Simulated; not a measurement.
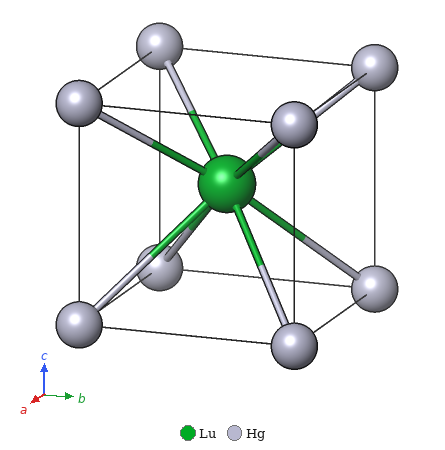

Crystal structure, ball-and-stick style, seen slightly off an axis. Atoms at the boundary of the conventional unit cell (the box) are drawn once for each face, edge or corner they touch.

Bonding distances used: Hg–Lu up to 3.36 Å (cut-off distances).

Q: Find the formula by counting the atoms in the cell.

A: LuHg. The cell holds 1 Lu, 1 Hg, counting shared atoms by their share.

Q: Which Bravais lattice does it have?

A: Primitive tetragonal.

Q: Space group?

A: P4mm (No. 99), with Lu on 1b and Hg on 1a.

Q: Which atoms are bonded to Lu?

A: Eight Hg in a distorted cubic arrangement.

Q: Is the bonded network molecular, chain-like, layered or three-dimensional?

A: The bonds build a three-dimensional framework.

It goes back to a structure type known for this compound. The cell was then strained or its atoms displaced on purpose. The program was used for an electronic-structure calculation on it.

The PBEsol single point behind this (2 atoms in its input) needed 3.9 s on 4 threads (processor not recorded). The command was `dft run input.yaml --threads 4 --pin off --max-ram 4096MiB --backend cpu --events-out ev --progress --plain --runs-dir out`. The program was a development build.
